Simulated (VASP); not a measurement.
# Geometry relaxation, with input and output: CuO (part 1 of 2)

The run: geometry relaxation of CuO (F-43m, 2 atoms in the cell). Method and program: Kohn-Sham DFT of a periodic cell, TPSS, VASP PAW PBE potentials, recommended, no spin polarisation (VASP 6.6.1).

The structure was built on a prototype by a generator; it need not be a known phase.

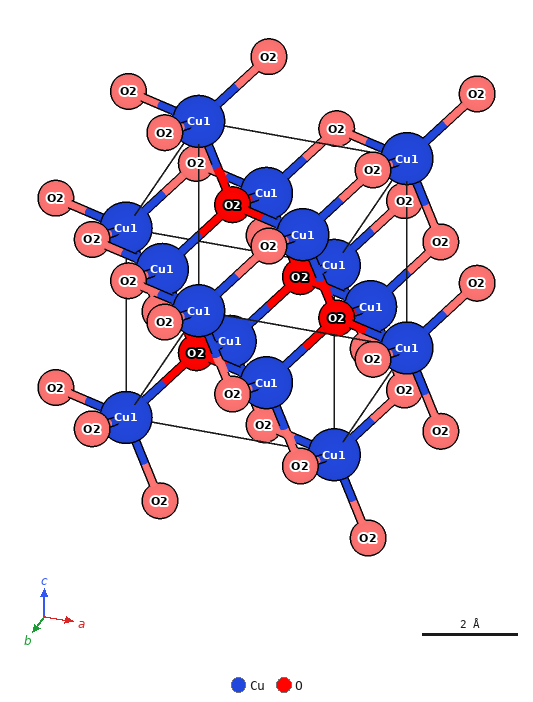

Figure 1. The starting structure (ball-and-stick view of the cell 4 times as large as that of the calculation, set on its symmetry axes, seen at an oblique angle; neighbours outside the cell are drawn fainter; atoms are numbered from 1 in the order of the input).

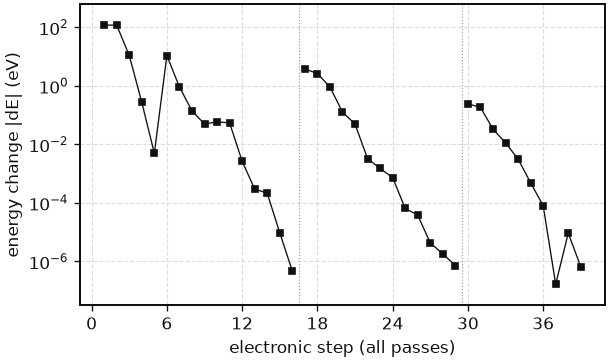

Figure 2. Convergence of the self-consistent field: energy change |dE| against the electronic step. Each stretch between dotted lines is the SCF of one geometry step of a relaxation. The 3 ionic steps take 10 to 16 electronic steps each. The density is held fixed in the first few steps, and dE rises again when its update begins.

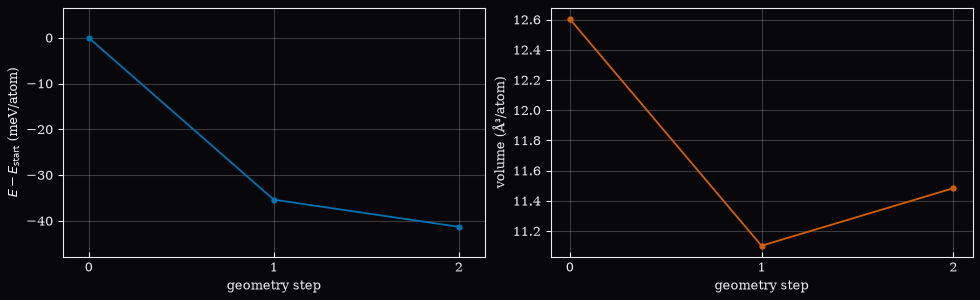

Figure 3. Progress of the relaxation, step by step (steps are counted from 0).

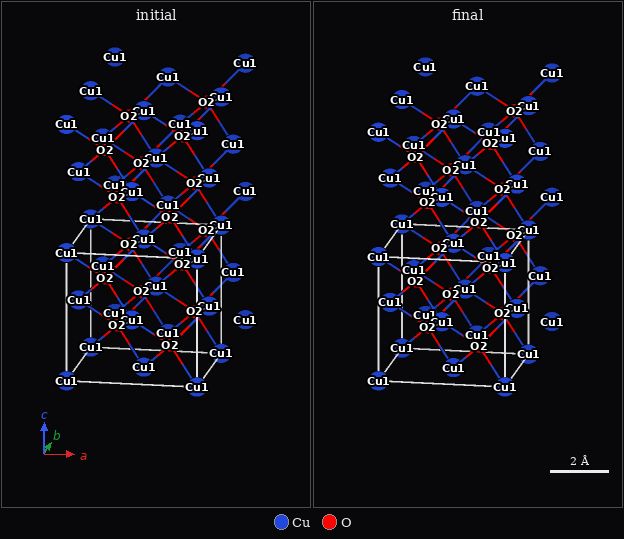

Figure 4. Before (left) and after (right) the relaxation, at one scale (ball-and-stick view of the cell 4 times as large as that of the calculation, set on its symmetry axes, repeated 1 × 2 × 2, seen slightly off an axis). After 2 geometry steps the energy has fallen by 41.3 meV per atom. All forces vanish by symmetry, so only the cell relaxes. No atom moves by more than 0.005 Å relative to the cell. The volume changes by −8.9 %, with a = b = c 4.655 → 4.512 Å (−3.1 %). Among the contacts that change: Cu1–O2 2.015 → 1.954 Å. The space group stays F-43m (No. 216). (Atoms are counted from 1 in the order of the input.)

The input that produced these results follows, with the program's output.

**INCAR**
```
PREC = Accurate
ENCUT = 600
EDIFF = 1E-6
ISMEAR = 0
SIGMA = 0.05
LREAL = False
LASPH = True
NELM = 100
ALGO = Normal
ISIF = 3
LWAVE = False
LCHARG = False
METAGGA = TPSS
LMIXTAU = True
IBRION = 2
NSW = 40
EDIFFG = -0.01
```

**KPOINTS**
```
regular mesh
0
Gamma
  10 10 10
```

**POSCAR**
```
CuO
1.0
    0.0000000000      2.3272527300      2.3272527300
    2.3272527300      0.0000000000      2.3272527300
    2.3272527300      2.3272527300      0.0000000000
Cu O
1 1
Direct
    0.0000000000      0.0000000000      0.0000000000
    0.2500000000      0.2500000000      0.2500000000
```

Launch command:
```bash
cat potpaw_PBE.64/Cu/POTCAR potpaw_PBE.64/O/POTCAR > POTCAR
mpirun -np 1 vasp_std > vasp.out
```

**OSZICAR**
```
N       E                     dE             d eps       ncg     rms          rms(c)
DAV:   1     0.120388117447E+03    0.12039E+03   -0.96864E+03  1148   0.229E+03
DAV:   2     0.158704254953E+01   -0.11880E+03   -0.11064E+03  1160   0.368E+02
DAV:   3    -0.941212766530E+01   -0.10999E+02   -0.10299E+02  1368   0.125E+02
DAV:   4    -0.968651594852E+01   -0.27439E+00   -0.27170E+00  1256   0.201E+01
DAV:   5    -0.969149342928E+01   -0.49775E-02   -0.49762E-02  1392   0.268E+00    0.105E+01
DAV:   6    -0.205688969653E+02   -0.10877E+02   -0.74759E+01  1660   0.166E+02    0.857E+00
DAV:   7    -0.196466131879E+02    0.92228E+00   -0.21262E+00  1632   0.215E+01    0.379E+00
DAV:   8    -0.195067089887E+02    0.13990E+00   -0.10847E+00  1304   0.332E+01    0.217E+00
DAV:   9    -0.194567954033E+02    0.49914E-01   -0.54012E-01  1728   0.124E+01    0.915E-01
DAV:  10    -0.193979827605E+02    0.58813E-01   -0.12220E-01  1164   0.456E+00    0.242E-01
DAV:  11    -0.194526514209E+02   -0.54669E-01   -0.52388E-02  1128   0.441E+00    0.388E-01
DAV:  12    -0.194499863960E+02    0.26650E-02   -0.21617E-02  1472   0.338E+00    0.108E-01
DAV:  13    -0.194496854749E+02    0.30092E-03   -0.30816E-03  1320   0.152E+00    0.346E-02
DAV:  14    -0.194498993209E+02   -0.21385E-03   -0.39669E-04  1580   0.495E-01    0.278E-02
DAV:  15    -0.194498897334E+02    0.95875E-05   -0.36569E-05  1372   0.910E-02    0.129E-02
DAV:  16    -0.194498892639E+02    0.46952E-06   -0.55554E-06  1156   0.395E-02
   1 F= -.19449889E+02 E0= -.19447727E+02  d E =-.194499E+02
       N       E                     dE             d eps       ncg     rms          rms(c)
DAV:   1    -0.232662612995E+02   -0.38164E+01   -0.61406E+01  1208   0.207E+02    0.158E+01
DAV:   2    -0.206137072945E+02    0.26526E+01   -0.28489E+01  1128   0.175E+02    0.648E+00
DAV:   3    -0.196960934307E+02    0.91761E+00   -0.76186E+00  1296   0.128E+02    0.372E+00
DAV:   4    -0.195677155624E+02    0.12838E+00   -0.56231E-01  1692   0.194E+01    0.177E+00
DAV:   5    -0.195180554821E+02    0.49660E-01   -0.21210E-01  1692   0.115E+01    0.794E-01
DAV:   6    -0.195213209961E+02   -0.32655E-02   -0.24782E-02  1660   0.285E+00    0.289E-01
DAV:   7    -0.195198106446E+02    0.15104E-02   -0.51932E-03  1500   0.106E+00    0.109E-01
DAV:   8    -0.195205463144E+02   -0.73567E-03   -0.11261E-03  1504   0.563E-01    0.258E-02
DAV:   9    -0.195206111755E+02   -0.64861E-04   -0.18151E-04  1312   0.206E-01    0.158E-02
DAV:  10    -0.195206495913E+02   -0.38416E-04   -0.29469E-05  1328   0.154E-01    0.116E-02
DAV:  11    -0.195206453205E+02    0.42708E-05   -0.33370E-06  1132   0.650E-02    0.412E-03
DAV:  12    -0.195206471453E+02   -0.18248E-05   -0.22030E-06   928   0.194E-02    0.674E-04
DAV:  13    -0.195206464219E+02    0.72343E-06   -0.27792E-07   576   0.104E-02
   2 F= -.19520646E+02 E0= -.19518800E+02  d E =-.707572E-01
       N       E                     dE             d eps       ncg     rms          rms(c)
DAV:   1    -0.197650703912E+02   -0.24442E+00   -0.47038E+00  1136   0.623E+01    0.372E+00
DAV:   2    -0.195798048002E+02    0.18527E+00   -0.14062E+00  1148   0.467E+01    0.130E+00
DAV:   3    -0.195463767442E+02    0.33428E-01   -0.31018E-01  1300   0.228E+01    0.100E+00
DAV:   4    -0.195351102862E+02    0.11266E-01   -0.35798E-02  1604   0.668E+00    0.375E-01
DAV:   5    -0.195319347077E+02    0.31756E-02   -0.75025E-03  1692   0.201E+00    0.108E-01
DAV:   6    -0.195324229343E+02   -0.48823E-03   -0.86039E-04  1228   0.472E-01    0.360E-02
DAV:   7    -0.195325041767E+02   -0.81242E-04   -0.14272E-04  1128   0.153E-01    0.128E-02
DAV:   8    -0.195325043429E+02   -0.16621E-06   -0.16746E-05  1452   0.104E-01    0.574E-03
DAV:   9    -0.195325136417E+02   -0.92988E-05   -0.77903E-06  1436   0.376E-02    0.889E-04
DAV:  10    -0.195325129862E+02    0.65546E-06   -0.53676E-07   760   0.178E-02
   3 F= -.19532513E+02 E0= -.19530527E+02  d E =-.826237E-01
```

**Parts of OUTCAR**
```
PREC = Accurate
   ENCUT = 600
   EDIFF = 1E-6
   ISMEAR = 0
   LREAL = False
   LASPH = True
   NELM = 100
   ISIF = 3
   METAGGA = TPSS
   IBRION = 2
   NSW = 40
   EDIFFG = -0.01

 ion  position               nearest neighbor table
   1  0.000  0.000  0.000-   2 2.02   2 2.02   2 2.02   2 2.02
   2  0.250  0.250  0.250-   1 2.02   1 2.02   1 2.02   1 2.02

  LATTYP: Found a face centered cubic cell.
 ALAT       =     4.6545054600

  Lattice vectors:

 A1 = (   0.0000000000,   2.3272527300,   2.3272527300)
 A2 = (   2.3272527300,   0.0000000000,   2.3272527300)
 A3 = (   2.3272527300,   2.3272527300,   0.0000000000)

Analysis of symmetry for initial positions (statically):
=====================================================================
 Subroutine PRICEL returns:
 Original cell was already a primitive cell.

 Routine SETGRP: Setting up the symmetry group for a
 face centered cubic supercell.

 Subroutine GETGRP returns: Found 24 space group operations
 (whereof 24 operations were pure point group operations)
 out of a pool of 48 trial point group operations.

The static configuration has the point symmetry T_d .

Analysis of symmetry for dynamics (positions and initial velocities):
=====================================================================
 Subroutine PRICEL returns:
 Original cell was already a primitive cell.

 Routine SETGRP: Setting up the symmetry group for a
 face centered cubic supercell.

 Subroutine GETGRP returns: Found 24 space group operations
 (whereof 24 operations were pure point group operations)
 out of a pool of 48 trial point group operations.

The dynamic configuration has the point symmetry T_d .

 Subroutine INISYM returns: Found 24 space group operations
 (whereof 24 operations are pure point group operations),
 and found     1 'primitive' translations

----------------------------------------------------------------------------------------

                                     Primitive cell

  volume of cell :      25.2093

  direct lattice vectors                    reciprocal lattice vectors
     0.000000000  2.327252730  2.327252730    -0.214845596  0.214845596  0.214845596
     2.327252730  0.000000000  2.327252730     0.214845596 -0.214845596  0.214845596
     2.327252730  2.327252730  0.000000000     0.214845596  0.214845596 -0.214845596

  length of vectors
     3.291232374  3.291232374  3.291232374     0.372123488  0.372123488  0.372123488

  position of ions in fractional coordinates (direct lattice)
     0.000000000  0.000000000  0.000000000
     0.250000000  0.250000000  0.250000000

  ion indices of the primitive-cell ions
   primitive index   ion index
                 1           1
                 2           2

----------------------------------------------------------------------------------------

 KPOINTS: regular mesh

Automatic generation of k-mesh.
 Grid dimensions read from file:
 generate k-points for:   10   10   10

 Generating k-lattice:

  Cartesian coordinates                     Fractional coordinates (reciprocal lattice)
    -0.021484560  0.021484560  0.021484560     0.100000000  0.000000000  0.000000000
     0.021484560 -0.021484560  0.021484560     0.000000000  0.100000000  0.000000000
     0.021484560  0.021484560 -0.021484560     0.000000000  0.000000000  0.100000000

  Length of vectors
     0.037212349  0.037212349  0.037212349

  Shift w.r.t. Gamma in fractional coordinates (k-lattice)
     0.000000000  0.000000000  0.000000000

 Subroutine IBZKPT returns following result:
 ===========================================

 Found     47 irreducible k-points:

 Following reciprocal coordinates:
            Coordinates               Weight
  0.000000  0.000000  0.000000      1.000000
  0.100000  0.000000  0.000000      8.000000
  0.200000  0.000000  0.000000      8.000000
  0.300000  0.000000  0.000000      8.000000
  0.400000  0.000000  0.000000      8.000000
  0.500000  0.000000  0.000000      4.000000
  0.100000  0.100000  0.000000      6.000000
  0.200000  0.100000  0.000000     24.000000
  0.300000  0.100000  0.000000     24.000000
  0.400000  0.100000  0.000000     24.000000
  0.500000  0.100000  0.000000     24.000000
 -0.400000  0.100000  0.000000     24.000000
 -0.300000  0.100000  0.000000     24.000000
 -0.200000  0.100000  0.000000     24.000000
 -0.100000  0.100000  0.000000     12.000000
  0.200000  0.200000  0.000000      6.000000
  0.300000  0.200000  0.000000     24.000000
  0.400000  0.200000  0.000000     24.000000
  0.500000  0.200000  0.000000     24.000000
 -0.400000  0.200000  0.000000     24.000000
 -0.300000  0.200000  0.000000     24.000000
 -0.200000  0.200000  0.000000     12.000000
  0.300000  0.300000  0.000000      6.000000
  0.400000  0.300000  0.000000     24.000000
 [... further k-points ...]
   k-points           NKPTS =     47   k-points in BZ     NKDIM =     47   number of bands    NBANDS=     12
   number of dos      NEDOS =    301   number of ions     NIONS =      2
   total plane-waves  NPLWV =  21952
   dimension x,y,z NGX =    28 NGY =   28 NGZ =   28
   dimension x,y,z NGXF=    56 NGYF=   56 NGZF=   56
   ions per type =               1   1
   NGX,Y,Z   is equivalent  to a cutoff of  14.14, 14.14, 14.14 a.u.
   NGXF,Y,Z  is equivalent  to a cutoff of  28.29, 28.29, 28.29 a.u.
 SYSTEM =  unknown system
   PREC   = accura    normal or accurate (medium, high low for compatibility)
   ISTART =      0    job   : 0-new  1-cont  2-samecut
   ICHARG =      2    charge: 1-file 2-atom 10-const
   ISPIN  =      1    spin polarized calculation?
   LNONCOLLINEAR =      F non collinear calculations
   LSORBIT =      F    spin-orbit coupling
   LASPH  =      T    aspherical Exc in radial PAW
   ENCUT  =  600.0 eV  44.10 Ry    6.64 a.u.   6.57  6.57  6.57*2*pi/ulx,y,z
   NELM   =    100;   NELMIN=  2; NELMDL= -5     # of ELM steps
   EDIFF  = 0.1E-05   stopping-criterion for ELM
   LREAL  =      F    real-space projection
   EDIFFG = -.1E-01   stopping-criterion for IOM
   NSW    =     40    number of steps for IOM
   IBRION =      2    ionic relax: 0-MD 1-quasi-New 2-CG
   NFREE  =      1    steps in history (QN), initial steepest desc. (CG)
   ISIF   =      3    stress and relaxation
   ISYM   =      2    0-nonsym 1-usesym 2-fastsym
   POTIM  = 0.5000    time-step for ionic-motion
   TEBEG  =    0.0;   TEEND  =   0.0 temperature during run
   PSTRESS=    0.0 pullay stress
   NELECT =      17.0000    total number of electrons
   NUPDOWN=      -1.0000    fix difference up-down
   EMIN   =  10.00;   EMAX   =-10.00  energy-range for DOS
   EFERMI =   0.00;   METHOD = LEGACY
   ISMEAR =     0;   SIGMA  =   0.05  broadening in eV -4-tet -1-fermi 0-gaus
   EFERMI_NEDOS =   21; number of points for ismear=-14 and -15
   IALGO  =     38    algorithm
   IMIX   =      4    mixing-type and parameters
     AMIX     =   0.40;   BMIX     =  1.00
     AMIX_MAG =   1.60;   BMIX_MAG =  1.00
  volume/ion in A,a.u.               =      12.60        85.06
  Fermi-wavevector in a.u.,A,eV,Ry     =   1.435614  2.712916 28.041426  2.060987
  Thomas-Fermi vector in A             =   2.554893
   LORBIT       =      0    0 simple, 1 ext, 2 COOP (PROOUT), +10 PAW based schemes
   METAGGA = TPSS    functional components
   LHFCALC =     F    Hartree Fock is set to
   AEXX    =    0.0000 exact exchange contribution
   IVDW    =     0    specifies the selected vdW correction
   LEPSILON=     F    determine dielectric tensor
   LRPA    =     F    only Hartree local field effects (RPA)
 conjugate gradient relaxation of ions
 non-spin polarized calculation
 Gauss-broadening in eV      SIGMA  =   0.05
  energy-cutoff  :      600.00
  volume of cell :       25.21
 maximum number of plane-waves:       869
 NGX is ok and might be reduce to    28
   NGX = 13   NGY = 13   NGZ = 13

--------------------------------------- Ionic step        1  -------------------------------------------

 number of electron      16.9999993 magnetization

 Free energy of the ion-electron system (eV)
  ---------------------------------------------------
  ext. energy  EPLUGINS =         0.00000000
  ---------------------------------------------------
  free energy    TOTEN  =       -19.44988926 eV
```
